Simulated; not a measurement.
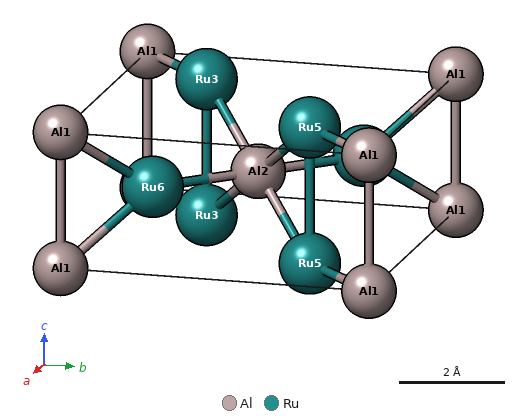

This is the input geometry for a relaxation of solid AlRu$_{2}$ (built on the rutile_136 type). A ball-and-stick model of the cell of the calculation, seen slightly off an axis.

Case: rutile type (P4_2/mnm, No. 136).

The calculation used DFT PBE, scalar-relativistic, plane waves, PAW.

Input file:
```yaml
crystal:
  lattice:
    - [6.13100455, 0.0, 0.0]
    - [0.0, 6.13100455, 0.0]
    - [0.0, 0.0, 2.6952851365]
  atoms:
    - { symbol: Al, position: [0.0, 0.0, 0.0] }
    - { symbol: Al, position: [0.5, 0.5, 0.5] }
    - { symbol: Ru, position: [0.2670217844, 0.2670217844, 0.0] }
    - { symbol: Ru, position: [0.2329782156, 0.7670217844, 0.5] }
    - { symbol: Ru, position: [0.7329782156, 0.7329782156, 0.0] }
    - { symbol: Ru, position: [0.7670217844, 0.2329782156, 0.5] }
basis:
  ecutwfc: 420
kpoints:
  mp_grid: { grid: [6, 6, 14] }
hamiltonian:
  xc: pbe
scf:
  occupations: { method: gaussian, width: 0.1 }
output:
  forces: true
  stress: true
  eigenvalues: true
relax:
  adjacent_minimum: "off"
  f_tol: 0.01
  max_steps: 80
  cell: { stress_tol: 0.05 }
```

Run as
```bash
dft run input.yaml --threads 1 --pin off --max-ram 2560MiB --backend cpu --events-out ev --progress --plain --runs-dir out
```

Predict the outcome.

Answer. The largest moves relative to the cell, 0.011 Å, are those of Ru3, Ru4, Ru5 and Ru6. Ru3 goes along [−1 −1 0]. Al stays in place. The drawn cell changes as follows: a = b 6.131 → 6.230 Å (+1.6 %), c 2.695 → 2.622 Å (−2.7 %); the volume changes by +0.4 %. Among the contacts that change: Ru3–Ru3 2.695 → 2.622 Å, Al1–Al1 2.695 → 2.622 Å, Al1–Ru3 2.315 → 2.342 Å, Al1–Ru4 2.428 → 2.445 Å. Among the angles between lasting bonds that change: Al2–Ru3–Al2 67.4° → 64.9°. The space group stays P4_2/mnm (No. 136). After 4 accepted moves (6 points after the start) the energy has fallen by 5.3 meV per atom. The largest force component goes from 0.017 to 0.00053 eV/Å. Pressure: −0.24 GPa at the start and 0.01 GPa at the end. The line search rejected the trial step at point 2 of the run, counted from 0. At 1 point the geometry stayed and the basis and grid were re-selected for the new cell (energy shift of less than 0.05 meV per atom at most each time).

The structure at the end:

```
CELL_PARAMETERS angstrom
6.22992 0.00000 0.00000
0.00000 6.22992 0.00000
0.00000 0.00000 2.62208
ATOMIC_POSITIONS crystal
Al 0.00000 0.00000 0.00000
Al 0.50000 0.50000 0.50000
Ru 0.26582 0.26582 0.00000
Ru 0.23418 0.76582 0.50000
Ru 0.73418 0.73418 0.00000
Ru 0.76582 0.23418 0.50000
```

The end point in the same view:

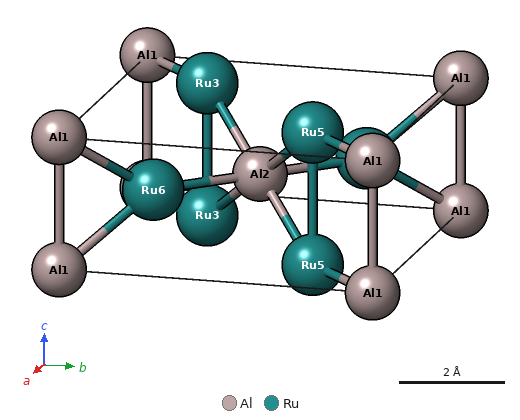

The PBE cell relaxation behind this (6 atoms in its input) took 72 s (wall time) on one thread of Intel Xeon 6975P-C (Granite Rapids), with a peak memory of 0.58 GiB. The host was shared, so the time is rough. The program was a development build.
